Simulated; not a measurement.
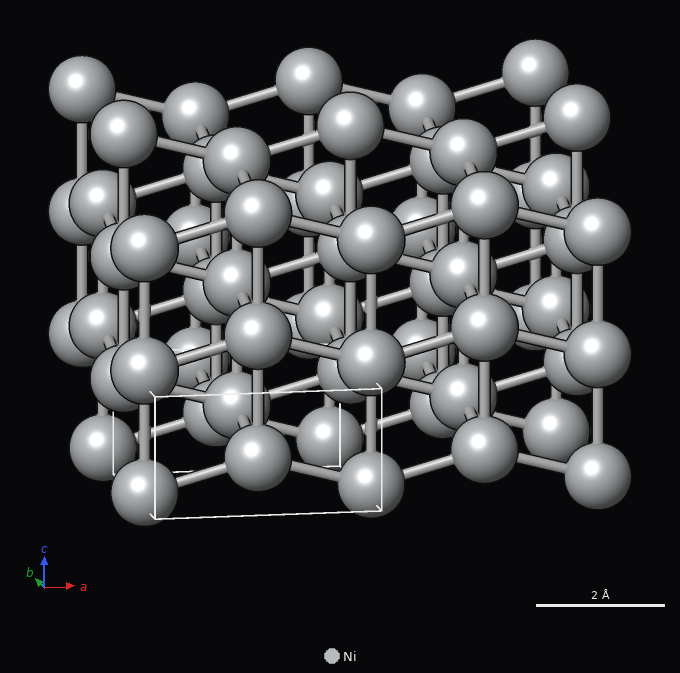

Fig. 1: The starting structure (ball-and-stick view of the cell 2 times as large as that of the calculation, set on its symmetry axes, repeated 2 × 2 × 3, seen slightly off an axis). An atom can appear more than once, as a periodic image. Near neighbours in the periodic cell (some may lie outside the picture): Ni has 6 Ni at 1.88 to 1.96 Å.

# Ni: geometry relaxation

System: Ni (I4₁/amd, 2 atoms in the cell).
Method: DFT, LDA, all-electron LAPW, scalar-relativistic.

The run did not end well. It belongs to a series of runs on one base structure; here: beta_tin relaxed under pressure, LAPW.

**The input**
```yaml
crystal:
  lattice:
    - [-1.8110163231, 1.8110163231, 0.9800262332]
    - [1.8110163231, -1.8110163231, 0.9800262332]
    - [1.8110163231, 1.8110163231, -0.9800262332]
  atoms:
    - { symbol: Ni, position: [-0.375, -0.125, -0.25], spin: 1.0 }
    - { symbol: Ni, position: [0.375, 0.125, 0.25], spin: 1.0 }
magnetization:
  spin_polarized: true
kpoints:
  mp_grid: { grid: [22, 22, 22] }
scf:
  occupations: { method: fermi_dirac, width: 0.05 }
hamiltonian:
  xc: lda
  pseudopotentials: { kind: all_electron, lapw: { basis_error: 0.0005 } }
output:
  forces: true
  stress: true
  eigenvalues: true
relax:
  f_tol: 0.005
  max_steps: 12
  cell: { p_target: 390.0, stress_tol: 0.195 }
```

Hardware: 2 threads of Arm Neoverse V1, 24 GiB of memory available, shared host.

Run as:
```bash
dft run input.yaml --threads 2 --pin off --max-ram 7168MiB --backend cpu --events-out ev --progress --plain --runs-dir out
```

**What the program printed**
```
The last accepted step is kept in [file] (removed where the run ends without a failure and the disk answers)
LAPW: plane waves up to 13.320 Å⁻¹, error target 5.0e-4 eV per atom; small_component_spin mean_spin; Ni in spheres of 0.910 Å, 24 of its electrons in bands, Dirac shells [] (how accurate: hamiltonian.pseudopotentials.lapw.basis_error, Limitations)
Engine: dft, aarch64-unknown-linux-gnu
Pseudopotentials: kind: all_electron
Pseudopotential: Ni, LAPW, valence charge 24, lapw/all_electron/scalar/gaussian/Ni, Koelling and Harmon's equation, gaussian nucleus
Functional definition: SPW92
  exchange = slater_x
  correlation = pw_c
Crystal: 2 atoms, lattice volume = 12.857 Å³
Basis set: ecut = 675.9914683167158 eV, 517 PW (Γ), FFT grids on a1+a2, a2, a3, exchange–correlation at level 2
Bands: 30, of which v1, the nominal top of the filled ones, is band 24 counted from 1 (23 counted from 0)
Symmetry: 16 space group operations
Space group: I41/amd (ITA 141), of the structure as read, at distance tolerance 2.3e-5 Å
Magnetic group: BNS 141.551 (UNI 1211), of the structure as read, at distance tolerance 2.3e-5 Å
k-points: 834 of 10648
Non-local potential: Ni, projectors of the file, none
Initial density: superposition of atomic densities (chi_scale 0.1, normalization cell)
Starting moments: Σ|m| = 2 μB on 2 of 2 sites
Initial wavefunctions: plane waves of lowest kinetic energy (no species holds an atomic orbital)
Functional: x = slater, c = lda
iter 1 solved again at ethr=8.22e-5 eV; its pass at ethr=1.00e-1 eV (dr2=3.95e-2 eV) is discarded
SCF iter   1: F=—  HF=-82625.190216 eV  |F-HF|=—  |Δ(HF+E_count)|=         —  Δρ=4.81e-2 (↑4.06e-2 ↓4.81e-2)  dr2=3.92e-2  dr2_m=2.16e-1  M=1.053 μB ∫|m|=1.089 μB  β_m=0.30  ethr=8.22e-5  ⟨swp⟩=3.0  Hψ=339888  notcnv=0
Mixer restart at iter 1: flushing history
preconditioner: auto → none  [metal: Δε(μ)=0.000 eV  Ē_g=17.948 eV  σ=0.050 eV  W_gap=0.00  n_scr=4 (ndim 8)  ℏωp=46.3 eV  f_vac=0.000  D(μ)=1.76/eV (n_scr^D=20)  sad-step TF]
SCF iter   2: F=—  HF=-82625.725635 eV  |F-HF|=—  |Δ(HF+E_count)|=         —  Δρ=8.12e-2 (↑7.52e-2 ↓8.12e-2)  dr2=2.27e-2  dr2_m=7.12e-1  M=0.178 μB ∫|m|=0.180 μB  β_m=1.00  ethr=8.17e-5  ⟨swp⟩=2.0  Hψ=140701  notcnv=0
Mixer restart at iter 2: flushing history
iter 3 solved again at ethr=1.06e-6 eV; its pass at ethr=1.04e-4 eV (dr2=5.07e-4 eV) is discarded
SCF iter   3: F=—  HF=-82625.558005 eV  |F-HF|=—  |Δ(HF+E_count)|=   1.68e-1  Δρ=7.92e-3 (↑7.92e-3 ↓6.41e-3)  dr2=5.09e-4  dr2_m=5.92e-3  M=0.043 μB ∫|m|=0.050 μB  β_m=0.30  ethr=1.06e-6  ⟨swp⟩=2.0  Hψ=249827  notcnv=0
SCF iter   4: F=—  HF=-82625.558293 eV  |F-HF|=—  |Δ(HF+E_count)|=         —  Δρ=5.95e-3 (↑5.95e-3 ↓5.17e-3)  dr2=1.56e-4  dr2_m=3.60e-3  M=0.033 μB ∫|m|=0.039 μB  β_m=0.62  ethr=1.06e-6  ⟨swp⟩=2.0  Hψ=140749  notcnv=0
the basis was enlarged: its passes take 833.5 KiB over the memory plan, 2 of 2 planned eigensolver slots
SCF iter   5: F=—  HF=-82625.559002 eV  |F-HF|=—  |Δ(HF+E_count)|=   7.09e-4  Δρ=1.02e-3 (↑1.02e-3 ↓5.30e-4)  dr2=1.33e-4  dr2_m=9.82e-6  M=0.001 μB ∫|m|=0.002 μB  β_m=0.50  ethr=3.25e-7  ⟨swp⟩=2.5  Hψ=148960  notcnv=0
SCF iter   6: F=—  HF=-82625.558400 eV  |F-HF|=—  |Δ(HF+E_count)|=   6.02e-4  Δρ=2.05e-4 (↑1.71e-4 ↓2.05e-4)  dr2=8.28e-6  dr2_m=1.10e-6  M=-0.001 μB ∫|m|=0.001 μB  β_m=0.62  ethr=2.77e-7  ⟨swp⟩=3.0  Hψ=153464  notcnv=0
SCF iter   7: F=—  HF=-82625.558399 eV  |F-HF|=—  |Δ(HF+E_count)|=   1.82e-6  Δρ=6.95e-5 (↑6.20e-5 ↓6.95e-5)  dr2=6.71e-7  dr2_m=2.57e-7  M=-0.000 μB ∫|m|=0.000 μB  β_m=0.75  ethr=1.73e-8  ⟨swp⟩=2.0  Hψ=140770  notcnv=0
SCF iter   8: F=—  HF=-82625.558399 eV  |F-HF|=—  |Δ(HF+E_count)|=   2.02e-7  Δρ=8.64e-6 (↑8.29e-6 ↓8.64e-6)  dr2=2.82e-10  dr2_m=8.27e-9  M=-0.000 μB ∫|m|=0.000 μB  β_m=0.87  ethr=1.40e-9  ⟨swp⟩=2.2  Hψ=141098  notcnv=0
SCF iter   9: F=—  HF=-82625.558399 eV  |F-HF|=—  |Δ(HF+E_count)|=   1.61e-8  Δρ=7.22e-7 (↑5.34e-7 ↓7.22e-7)  dr2=2.94e-12  dr2_m=4.54e-11  M=0.000 μB ∫|m|=0.000 μB  β_m=0.93  ethr=1.57e-11 (applied; sched 1.00e-12)  ⟨swp⟩=2.4  Hψ=141373  notcnv=0
SCF iter  10: F=—  HF=-82625.558399 eV  |F-HF|=—  |Δ(HF+E_count)|=  2.47e-10  Δρ=9.56e-8 (↑9.03e-8 ↓9.56e-8)  dr2=3.92e-14  dr2_m=1.00e-12  M=0.000 μB ∫|m|=0.000 μB  β_m=0.95  ethr=1.53e-11 (applied; sched 1.00e-12)  ⟨swp⟩=2.0  Hψ=140754  notcnv=0
SCF iter  11: F=-82625.558399 eV  HF=-82625.558399 eV  |F-HF|=2.91e-11  |Δ(HF+E_count)|=  1.46e-11  Δρ=5.72e-9 (↑5.29e-9 ↓5.72e-9)  dr2=7.04e-16  dr2_m=3.25e-15  M=-0.000 μB ∫|m|=0.000 μB  ethr=1.53e-11 (applied; sched 1.00e-12)  ⟨swp⟩=2.0  Hψ=140754  notcnv=0
WARN: the starting moments were not kept: the SCF closed with an absolute magnetisation of 7.6e-8 μB, where they sum to 2 μB in size (2 sites). That is at most 0.1 of that sum. Measured as dr2_m measures the in/out step, that magnetisation stands 1.8e-15 eV from none, at or under the dr2_threshold of 1.0e-7 eV: it is no larger than a step whose dr2_m would equal this threshold. The system may hold no moment; this SCF shows only that its start led to no more than that. To try another start: raise the starting moments (crystal.atoms[].spin, magnetization.per_species, magnetization.initial_magnetization, or on a non-collinear deck that types none of these the spinor_matrix: blocks that start its atoms; where the total moment is fixed, keep their sum and leave initial_magnetization as it is; typed ones take the place of any that the run laid by itself, positive ones on a crystal's lanthanoids without a Hubbard term where scf.initial_density.shell_occupations: [] is typed) or, if the notice of its spin-set hold's release reads "site moments contracting" or "site moments show no strong build", lengthen the hold (scf.mixing.spin_hold: { on: { confirm: 4 } }). Each may lead to a state that holds a moment. A second SCF, from the converged charge density, with the starting moments and any scf.initial_density.shell_occupations laid on it anew, would have followed, and was not run: the deck does not ask for one (magnetization.retry_lost_moments is false, the default). To let it run, set magnetization.retry_lost_moments: true and run the deck again, where that key's refused combinations let it; where memory then withholds it, that run's warning says so.
SCF 1 converged in 11 iterations: F = -82625.558399 eV  dr2 = 7.04e-16
relax step   1: F+E_penalty+E_count = -82625.55839878 eV  Δ(F+E_penalty+E_count) = +0.000e0 eV  max|allowed force component| = 6.939e-17 eV/Å  Δτ_max = 0.0000 Å  P = +391.573 GPa  Ω = 12.857 Å³  (11 SCF iters, accepted)
Crystal: 2 atoms, lattice volume = 12.871 Å³
Basis set: ecut = 675.4985209709713 eV, 517 PW (Γ), FFT grids on a1+a2, a2, a3, exchange–correlation at level 2
Initial density: handed on by an earlier stage of this run
Starting moments: Σ|m| = 2 μB on 2 of 2 sites; this step starts from the density that it was given
Initial wavefunctions: those handed on with the density
iter 1 solved again at ethr=1.23e-9 eV; its pass at ethr=1.00e-1 eV (dr2=5.88e-7 eV) is discarded
SCF iter   1: F=—  HF=-82625.592730 eV  |F-HF|=—  |Δ(HF+E_count)|=         —  Δρ=1.67e-5 (↑1.67e-5 ↓1.67e-5)  dr2=7.74e-8  dr2_m=5.45e-15  M=-0.000 μB ∫|m|=0.000 μB  β_m=0.65  ethr=1.23e-9  ⟨swp⟩=5.0  Hψ=294479  notcnv=0
preconditioner: auto → none  [metal: Δε(μ)=0.005 eV  Ē_g=17.822 eV  σ=0.050 eV  W_gap=0.02  n_scr=0 (ndim 8)  ℏωp=46.3 eV  f_vac=0.000  D(μ)=1.64/eV (n_scr^D=16)]
SCF iter   2: F=—  HF=-82625.592730 eV  |F-HF|=—  |Δ(HF+E_count)|=   2.54e-7  Δρ=8.45e-6 (↑8.45e-6 ↓8.45e-6)  dr2=1.91e-8  dr2_m=1.40e-15  M=-0.000 μB ∫|m|=0.000 μB  β_m=0.35  ethr=1.61e-10  ⟨swp⟩=3.0  Hψ=157639  notcnv=0
SCF iter   3: F=—  HF=-82625.592730 eV  |F-HF|=—  |Δ(HF+E_count)|=   2.54e-8  Δρ=4.33e-6 (↑4.33e-6 ↓4.33e-6)  dr2=6.32e-9  dr2_m=1.41e-15  M=-0.000 μB ∫|m|=0.000 μB  β_m=0.64  ethr=3.97e-11  ⟨swp⟩=3.0  Hψ=157864  notcnv=0
SCF iter   4: F=-82625.592730 eV  HF=-82625.592730 eV  |F-HF|=1.86e-8  |Δ(HF+E_count)|=   8.49e-8  Δρ=4.33e-6 (↑4.33e-6 ↓4.33e-6)  dr2=4.95e-9  dr2_m=3.68e-17  M=-0.000 μB ∫|m|=0.000 μB  ethr=1.75e-11 (applied; sched 1.32e-11)  ⟨swp⟩=3.0  Hψ=157604  notcnv=0
the starting moments were not kept: the SCF closed with an absolute magnetisation of 9.8e-9 μB, where they sum to 2 μB in size (2 sites). That is at most 0.1 of that sum. Measured as dr2_m measures the in/out step, that magnetisation stands 3.1e-17 eV from none, at or under the dr2_threshold of 1.0e-7 eV: it is no larger than a step whose dr2_m would equal this threshold.
SCF 2 converged in 4 iterations: F = -82625.592730 eV  dr2 = 4.95e-9
relax step   2: F+E_penalty+E_count = -82625.59272984 eV  Δ(F+E_penalty+E_count) = -3.433e-2 eV  max|allowed force component| = 4.163e-17 eV/Å  Δτ_max = 0.0000 Å  P = +389.782 GPa  Ω = 12.871 Å³  (4 SCF iters, accepted)
Crystal: 2 atoms, lattice volume = 12.870 Å³
Basis set: ecut = 675.5552975274517 eV, 517 PW (Γ), FFT grids on a1+a2, a2, a3, exchange–correlation at level 2
iter 1 solved again at ethr=4.50e-11 eV; its pass at ethr=1.00e-1 eV (dr2=2.16e-8 eV) is discarded
SCF iter   1: F=—  HF=-82625.588782 eV  |F-HF|=—  |Δ(HF+E_count)|=         —  Δρ=4.34e-6 (↑4.34e-6 ↓4.34e-6)  dr2=4.88e-9  dr2_m=7.31e-17  M=-0.000 μB ∫|m|=0.000 μB  β_m=0.65  ethr=4.50e-11  ⟨swp⟩=4.9  Hψ=292690  notcnv=0
```

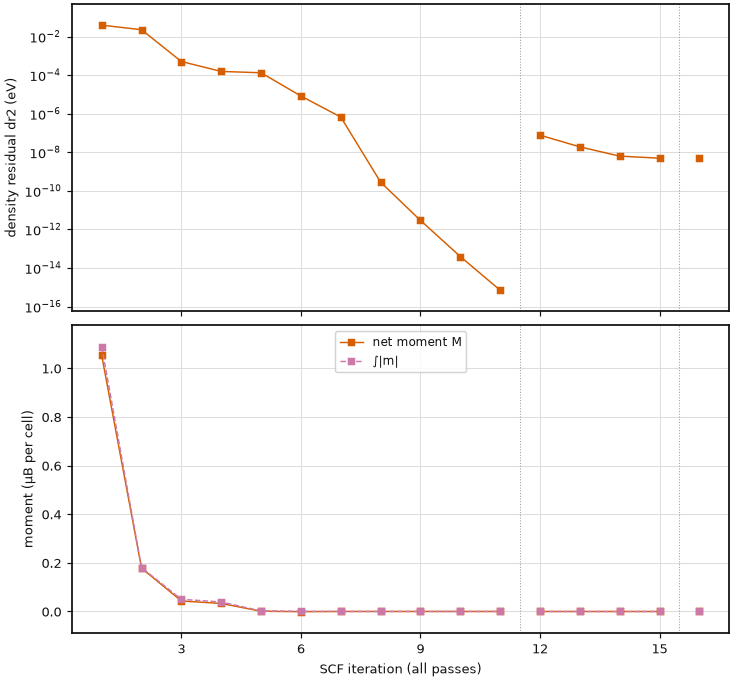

Fig. 2: Convergence of the self-consistent field: density residual dr2 and magnetic moment against the SCF iteration. Dotted lines part the SCF passes that the log prints in full. The net moment goes from 1.1 to 0.0 μB per cell, and ∫|m| falls to zero.

```
preconditioner: auto → none  [metal: Δε(μ)=0.005 eV  Ē_g=17.824 eV  σ=0.050 eV  W_gap=0.02  n_scr=0 (ndim 8)  ℏωp=46.3 eV  f_vac=0.000  D(μ)=1.64/eV (n_scr^D=16)]
```

**Trajectory as extended XYZ (Å, eV, eV/Å), 2 frames, from step=1 to step=2**
```
2
Lattice="-1.8110 1.8110 0.9800 1.8110 -1.8110 0.9800 1.8110 1.8110 -0.9800" Properties=species:S:1:pos:R:3:forces:R:3 step=1 energy=-82625.55840 pressure_GPa=391.57
Ni    0.0000   -0.9055   -0.2450    0.0000   0.0000   0.0000
Ni    0.0000    0.9055    0.2450    0.0000   0.0000   0.0000
2
Lattice="-1.8118 1.8118 0.9802 1.8118 -1.8118 0.9802 1.8118 1.8118 -0.9802" Properties=species:S:1:pos:R:3:forces:R:3 step=2 energy=-82625.59273 pressure_GPa=389.78
Ni    0.0000   -0.9059   -0.2450    0.0000   0.0000   0.0000
Ni    0.0000    0.9059    0.2450    0.0000   0.0000   0.0000
```

**Outcome**

| quantity | value |
| --- | --- |
| outcome | stopped at the time limit |
| space group (tolerance 0.01 Å) | I4₁/amd (141) |
| final cell | a = 2.743 Å, b = 2.743 Å, c = 2.743 Å, α = 97.33°, β = 97.33°, γ = 138.13° |
| wall time | 13 min (CPU time 26 min) |
| peak memory | 4.3 GiB |

The run was cut off by its time limit, so the output is incomplete. Warnings of the run: some starting moments were not kept.
